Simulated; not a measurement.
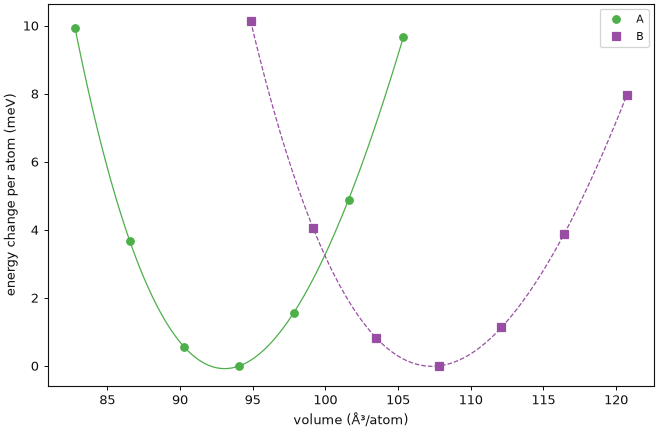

The figure compares two calculations of the energy against volume, each curve from its own zero. The first is for Rb, space group Pm-3m (No. 221).

The cell holds 1 atom.

Method: plane-wave DFT, scalar-relativistic PAW made under PBE with cores redone for the functional, no dispersion; the given relaxed cell is scaled uniformly, energy at zero smearing counts from the unscaled cell, pressure at the given Fermi-Dirac smearing is positive in compression. Level: PBEsol, no spin polarisation.

| setting | value |
| --- | --- |
| wave cutoff | 420 eV |
| smearing width | 0.1 eV |
| k mesh | 8×8×8 |

In the second, the level changes from PBEsol to revPBE, each curve being scaled from that level's own relaxed cell.

Which of A and B is the second calculation, and what did the change do?

Answer. B. The equilibrium volume rises from 93.07 to 107.33 Å³/atom (+15 %) and the bulk modulus falls from 2.34 to 1.84 GPa (−21 %).

V0 and the bulk modulus come from third-order Birch–Murnaghan fits.

Wall time of the runs: PBEsol equation of state (7 runs), 0.73 to 1.1 s each on 2 threads of Arm Neoverse V2; revPBE equation of state (7 runs), 0.76 to 1.4 s each on 2 threads (processor not recorded). This isn't a like-for-like benchmark. Some hosts were shared, and the program was a development build.
